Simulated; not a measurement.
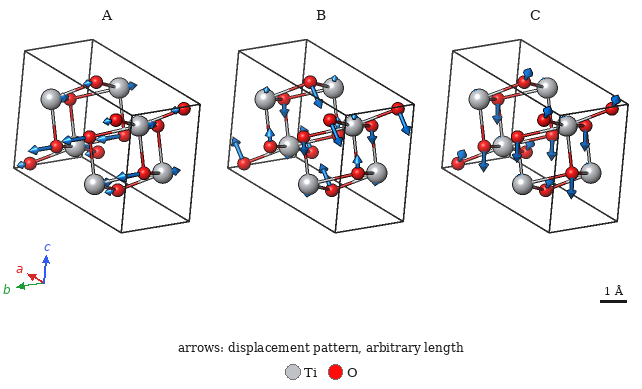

Modes of solid TiO₂ (a generated structure), space group C2/m (No. 12), at the zone centre. The blue arrows are the displacements of the atoms (eigenvector over the root of the mass), of arbitrary overall length and sign. A ball-and-stick model of the conventional cell (2 times the calculation's cell), seen from a free direction. Lengths and directions refer to the drawn axes.

The calculation used an electronic-structure code, DFT PBE+D3(BJ), scalar-relativistic, plane waves, PAW.

Frequencies are those without the non-analytic (LO–TO) term.

### Which are infrared-active and which Raman-active?

A is A_u, infrared-active by symmetry (216 cm⁻¹). B is A_g, Raman-active by symmetry (481 cm⁻¹). C is B_u, infrared-active by symmetry (672 cm⁻¹). The crystal has a centre of inversion, so no mode is both.

The PBE+D3(BJ) phonon run behind this took 11 min (wall time) on one thread of Arm Neoverse V2, with a peak memory of 1.8 GiB. The host was shared, and the program was a development build.
